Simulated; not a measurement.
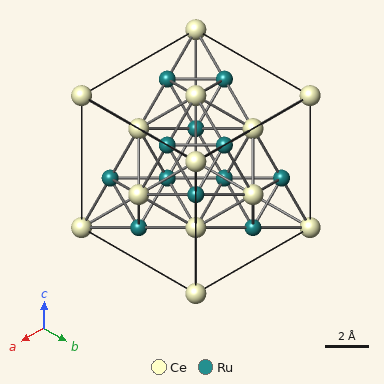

Structure drawing (ball-and-stick), viewed along [111]. Atoms at the boundary of the conventional unit cell (the box) are drawn once for each face, edge or corner they touch.

Cell parameters: a = 7.521 Å, b = 7.521 Å, c = 7.521 Å, α = 90.00°, β = 90.00°, γ = 90.00°.

The composition is CeRu₂.

What lattice type does the structure have?

Face-centred cubic.

How is Ru coordinated?

Each Ru has six Ce and six Ru (about 3.1 Å to Ce, 2.7 Å to Ru).

How do the bonded atoms link up through the crystal?

The bonds build a three-dimensional framework.

Its origin is a structure type known for this compound. The cell was then strained or its atoms displaced on purpose. A calculation with the program used it as input.

Time and hardware: the r2SCAN single point behind this (6 atoms in its input) took 87 s on 4 threads of Arm Neoverse V2, with a peak memory of 1 GiB. The host was shared with other jobs. The program was a development build.
